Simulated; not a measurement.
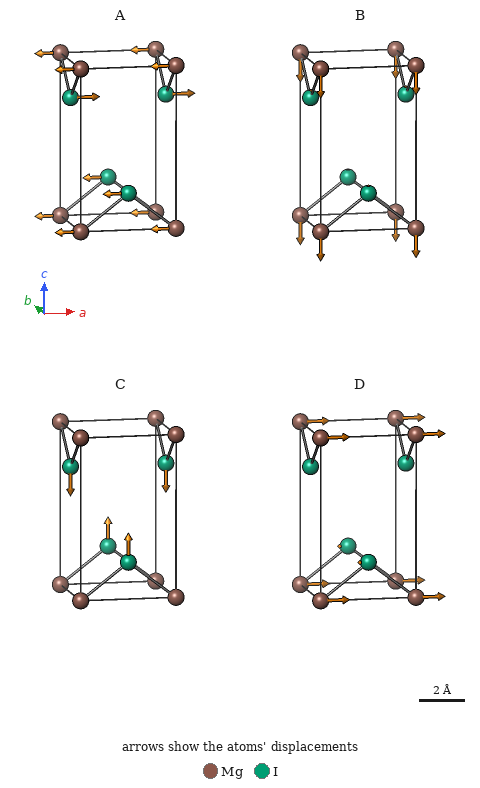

Four optical modes of crystalline MgI₂ (a generated structure) at the zone centre, in no order (one member of each degenerate set). Displacements are drawn as orange arrows; their common scale and sign are arbitrary. A ball-and-stick model of the cell of the calculation, seen slightly off an axis.

The calculation used DFT PBE, scalar-relativistic, plane waves, PAW. Settings: plane-wave cutoff 420 eV; k-point mesh 6 × 6 × 4; occupations fixed; no spin polarisation.

Frequencies are those without the non-analytic (LO–TO) term.

**Order them from the lowest to the highest frequency (imaginary ones first).**

A (38 cm⁻¹), C (94 cm⁻¹), D (207 cm⁻¹), B (290 cm⁻¹). A, E: All motion is along a; the I–Mg bond lengths don't change to first order, so for these it is a bending, tilting or sliding motion; the kinetic energy is shared as I 93 %, Mg 7 %. C, A₁: The Mg atoms stay at rest; all motion is along c; atoms of one kind move against one another, with no net shift of their sublattice. D, E: All motion is along a; it stretches short I–Mg bonds (2.77 Å); the kinetic energy is shared as Mg 84 %, I 16 %. B, B₂: The Mg sublattice moves against the I sublattice, along c; the kinetic energy is shared as Mg 91 %, I 9 %.

Time and hardware: the PBE phonon run behind this needed 8.2 min of wall time on one thread of Arm Neoverse V1, with a peak memory of 1.3 GiB. Command: `dft run input.yaml --threads 1 --pin off --max-ram 2048MiB --backend cpu --events-out ev --progress --plain --runs-dir out`. The host was shared, and the program was a development build.
